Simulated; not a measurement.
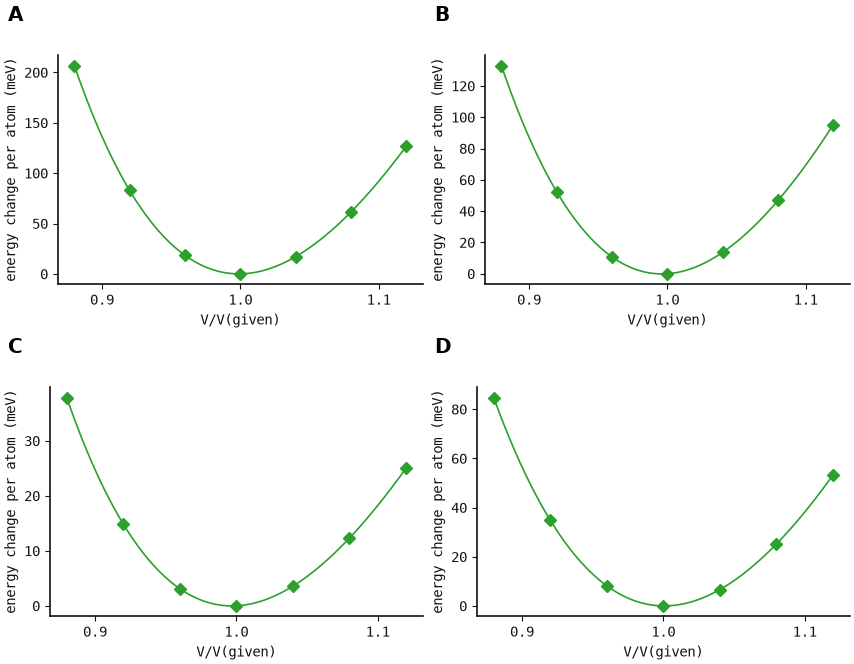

Each panel shows the energy change per atom against V/V(given) for one of these solids: Co, P6_3/mmc (No. 194), 10.6 Å³/atom; Pt, Im-3m (No. 229), 16.1 Å³/atom; Sb, R-3m (No. 166), 33.4 Å³/atom; Tl, Fm-3m (No. 225), 33.5 Å³/atom.

How it was computed, with an electronic-structure code: plane-wave DFT, scalar-relativistic PAW made under PBE with cores redone for the functional, no dispersion; the given relaxed cell is scaled uniformly, energy at zero smearing counts from the unscaled cell, pressure at the given Fermi-Dirac smearing is positive in compression. Level: RPBE, no spin polarisation.

> Which panel belongs to which solid?

A is Pt (energy change per atom from 0 meV to 207 meV, V0 16.12 Å³/atom, B0 220 GPa); B is Co (energy change per atom from 0 meV to 133 meV, V0 10.58 Å³/atom, B0 234 GPa); C is Tl (energy change per atom from 0.00 meV to 37.85 meV, V0 33.41 Å³/atom, B0 20.2 GPa); D is Sb (energy change per atom from 0.00 meV to 84.71 meV, V0 33.4 Å³/atom, B0 44.2 GPa).

For Co, limits of the calculation: held non-magnetic: a magnetic state may lie lower.

For Sb, limits of the calculation: bonds stretch with the cell, so the curve is stiffer than the relaxed crystal.

Time and hardware: 28 timed runs behind this (RPBE equation of state) needed 0.6 to 5.7 s of wall time each (median 2.4 s), on 2 to 4 threads (processor not recorded). The program was a development build.
